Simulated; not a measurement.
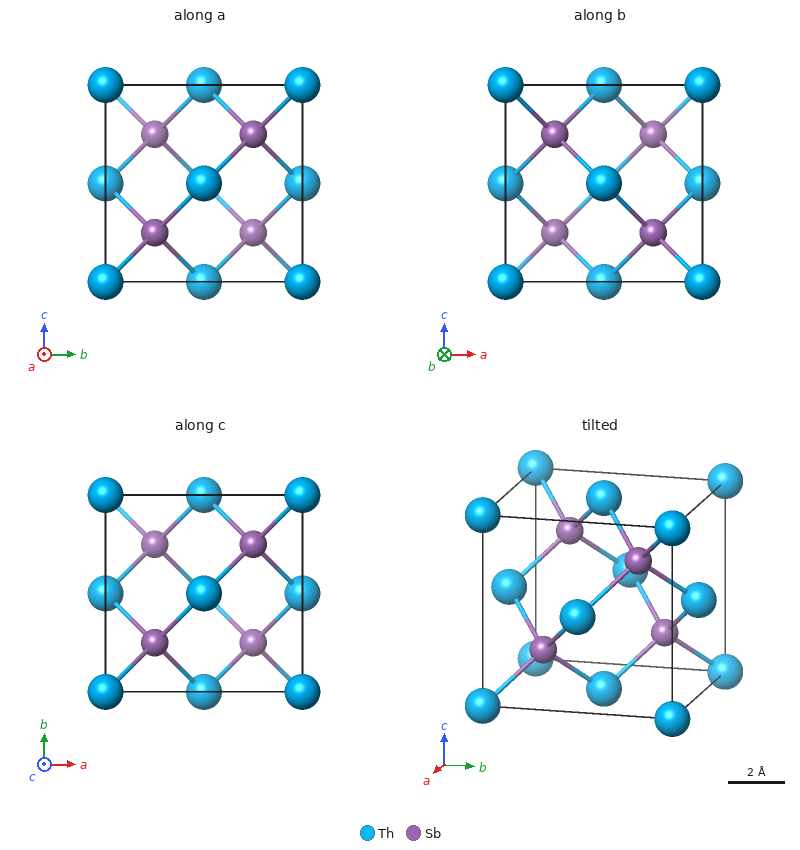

View along the a axis, along the b axis, along the c axis and slightly off an axis, drawn as a ball-and-stick model. The conventional unit cell is outlined; an atom on or near a face, edge or corner is repeated at each equivalent position.

Lattice parameters: a = 7.0534 Å, b = 7.0534 Å, c = 7.0534 Å, α = 90.000°, β = 90.000°, γ = 90.000°.

**Write down what is shown as a CIF in P1 with every atom of the cell.**

```cif
data_structure
_symmetry_space_group_name_H-M 'P 1'
_symmetry_Int_Tables_number 1
_cell_length_a 7.0534
_cell_length_b 7.0534
_cell_length_c 7.0534
_cell_angle_alpha 90.000
_cell_angle_beta 90.000
_cell_angle_gamma 90.000
_cell_volume 350.92
loop_
_atom_site_label
_atom_site_type_symbol
_atom_site_fract_x
_atom_site_fract_y
_atom_site_fract_z
_atom_site_occupancy
Th1 Th 0.0000 0.0000 0.0000 1
Sb1 Sb 0.2500 0.2500 0.7500 1
Th2 Th 0.0000 0.5000 0.5000 1
Sb2 Sb 0.2500 0.7500 0.2500 1
Th3 Th 0.5000 0.0000 0.5000 1
Sb3 Sb 0.7500 0.2500 0.2500 1
Th4 Th 0.5000 0.5000 0.0000 1
Sb4 Sb 0.7500 0.7500 0.7500 1
```

Provenance: a structure type filled with these elements by a generator (whether the compound takes this form wasn't checked). The cell was then set to another volume. A calculation with the program used it as input.

Cost: the HSE06 single point behind this (2 atoms in its input) took 25 s on 4 threads (processor not recorded). The program was a development build.
